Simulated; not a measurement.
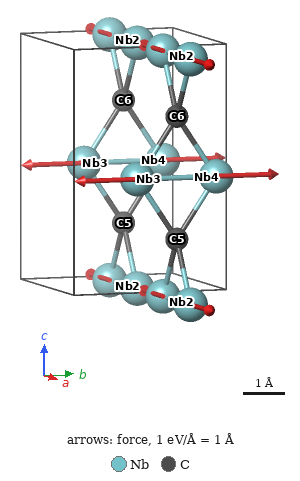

Starting geometry of a crystal of Nb2C (a generated structure, set up in P4_2/mmc) (coarse preliminary run) with the computed forces as red arrows. Style: ball-and-stick. Shown: the cell of the calculation, repeated 2 × 1 × 1 with one cell outlined, slightly off an axis.

The calculation used DFT PBE, scalar-relativistic, plane waves, PAW.

Input
```yaml
crystal:
  lattice:
    - [3.9413087, 0.0, 0.0]
    - [0.0, 3.9413087, 0.0]
    - [0.0, 0.0, 6.03584202]
  atoms:
    - { symbol: Nb, position: [0.24118908, 0.5, 0.0] }
    - { symbol: Nb, position: [0.75881092, 0.5, 0.0] }
    - { symbol: Nb, position: [0.5, 0.24118908, 0.5] }
    - { symbol: Nb, position: [0.5, 0.75881092, 0.5] }
    - { symbol: C, position: [0.5, 0.5, 0.25] }
    - { symbol: C, position: [0.5, 0.5, 0.75] }
basis:
  ecutwfc: 420
kpoints:
  mp_grid: { grid: [4, 4, 4] }
hamiltonian:
  xc: pbe
scf:
  occupations: { method: gaussian, width: 0.1 }
  lower_state_search: "off"
output:
  forces: true
  stress: true
  eigenvalues: true
relax:
  adjacent_minimum: "off"
  f_tol: 0.04
  max_steps: 70
  cell: { stress_tol: 0.4 }
```

Run as
```bash
dft run input.yaml --threads 1 --pin off --max-ram 2560MiB --backend cpu --events-out ev --progress --plain --runs-dir out
```

Question: Is this structure relaxed? If not, where do the atoms go?

Answer: It isn't relaxed: the largest force vector, on Nb atoms, is 1.63 eV/Å. The atoms end up moving mostly along the starting forces (cosine between the two patterns 1.00). After 9 accepted moves (11 points after the start) the energy has fallen by 2923 meV per atom. Largest force component: 1.6 eV/Å at the start, 0.007 eV/Å at the end. Pressure: 128.33 GPa at the start and 0.04 GPa at the end. The SCF was repeated twice at an unchanged geometry on a basis and grid sized afresh for the cell, which shifted the energy by 91.0 meV per atom at most. The largest moves relative to the cell, 0.075 Å, are those of Nb1, Nb2, Nb3 and Nb4. Nb1 goes along −a. C stays in place. Cell: a = b 3.941 → 5.074 Å (+28.7 %), c 6.036 → 6.104 Å (+1.1 %). Volume +67.6 %. Among the contacts that change: Nb1–Nb2 2.040 → 2.776 Å, Nb1–Nb2 (another image) 1.901 → 2.298 Å, Nb1–C5 1.821 → 2.063 Å. Near contacts open: Nb1–Nb2 (2.04 → 2.78 Å), Nb3–Nb4 (2.04 → 2.78 Å). Among the angles between lasting bonds that change: C5–Nb3–C6 111.9° → 95.4°, Nb1–C5–Nb2 68.1° → 84.6°, Nb1–C5–Nb3 133.3° → 123.2°. The space group stays P4_2/mmc (No. 131). Cost: 53 s on 1 thread of Arm Neoverse V2, with other jobs on the host, peak memory 0.41 GiB.

Limits of the set-up: the k-point mesh may be coarse for a cell with partly filled bands.
